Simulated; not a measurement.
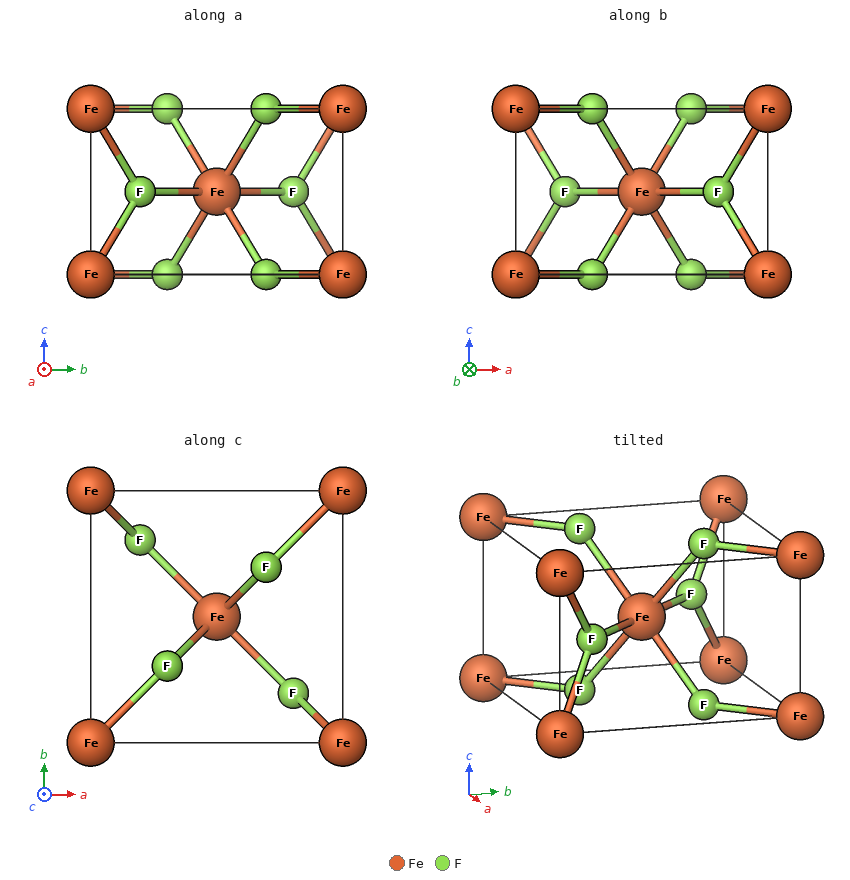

Ball-and-stick drawing of the structure, looking along the a axis, along the b axis, along the c axis and slightly off an axis. The conventional unit cell is outlined; an atom on or near a face, edge or corner is repeated at each equivalent position.

Lattice parameters: a = 4.988 Å, b = 4.988 Å, c = 3.279 Å, α = 90.00°, β = 90.00°, γ = 90.00°.

**Write the structure as a table of Wyckoff sites, with free fractional coordinates to two decimals.**

Space group P4_2/mnm (No. 136).
```tsv
atom	site	x	y	z
Fe	2a	0.00	0.00	0.00
F	4f	0.30	0.30	0.00
```

Shown is a generated cell, made by putting these elements into a known structure type (the compound may or may not exist in this form), as it stood before any relaxation. The program was used for an electronic-structure calculation on it.

At this level of theory the cell isn't at rest (stretched, at -9 GPa), so its distances can differ from those at equilibrium, the more so the softer the solid.

The run behind this (6 atoms in its input) needed 67 s on one thread (processor not recorded). The program was a development build.
